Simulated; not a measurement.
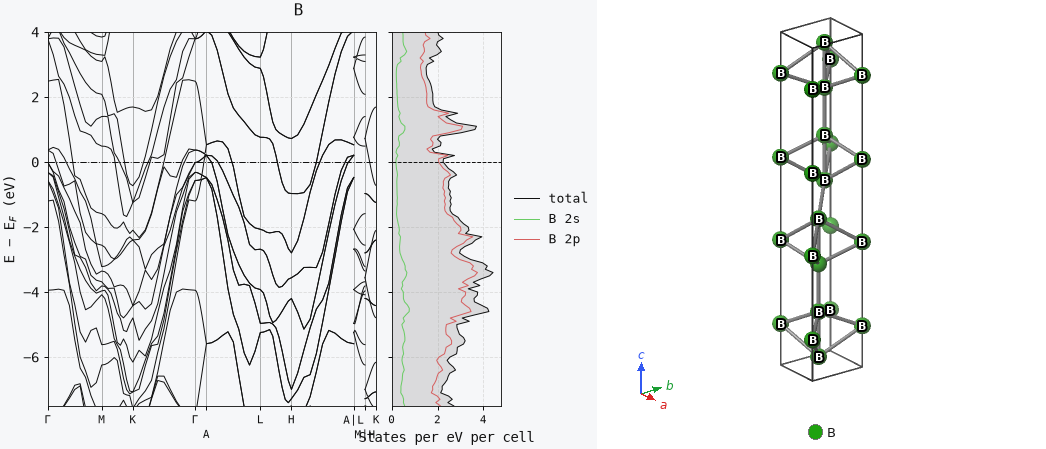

Band structure and density of states, beside the structure. Energies are counted from the Fermi level. The partial curves are projected on Löwdin-orthogonalised atomic shells.

System: B, space group P6_3/mmc, 12 atoms in the cell.

```cif
data_structure
_symmetry_space_group_name_H-M 'P 1'
_symmetry_Int_Tables_number 1
_cell_length_a 2.8754
_cell_length_b 2.8754
_cell_length_c 11.8794
_cell_angle_alpha 90.000
_cell_angle_beta 90.000
_cell_angle_gamma 120.000
_cell_volume 85.06
loop_
_atom_site_label
_atom_site_type_symbol
_atom_site_fract_x
_atom_site_fract_y
_atom_site_fract_z
_atom_site_occupancy
B1 B 0.00000 0.00000 0.12385 1
B2 B 0.00000 0.00000 0.62385 1
B3 B 0.00000 0.00000 0.37615 1
B4 B 0.00000 0.00000 0.87615 1
B5 B 0.33333 0.66667 0.54308 1
B6 B 0.66667 0.33333 0.04308 1
B7 B 0.33333 0.66667 0.95692 1
B8 B 0.66667 0.33333 0.45692 1
B9 B 0.33333 0.66667 0.67837 1
B10 B 0.66667 0.33333 0.17837 1
B11 B 0.33333 0.66667 0.82163 1
B12 B 0.66667 0.33333 0.32163 1
```

DFT PBE, scalar-relativistic, plane waves, PAW, no spin polarisation, 18×18×4 k mesh, 420 eV cutoff.

**Is there a gap at the Fermi level?**

A metal: 9 bands cross the Fermi level along this path.

**What is the density of states at the Fermi level?**

The density of states at the Fermi level is about 2.4 per eV and cell (mean within 0.25 eV), or 0.2 per atom.

**What carries the states at the Fermi level?**

By projected weight, the states within 0.3 eV of the Fermi level are B 2p almost alone.

**On which lines of the path do bands cross the Fermi level?**

Bands cross the Fermi level on Γ–M, M–K, K–Γ, Γ–A, A–L, L–H, H–A and H–K, and not on L–M.

The structure is an invented one, so it need not be a known or stable phase.

The PBE single point behind this (12 atoms in its input) took 19 s on one thread of AMD EPYC 9B45 (Zen 5), with a peak memory of 0.69 GiB. Command: `dft run input.yaml --threads 1 --pin off --max-ram 2560MiB --backend cpu --events-out ev --progress --plain --runs-dir out`. The host was shared, so the time is rough. The program was a development build.
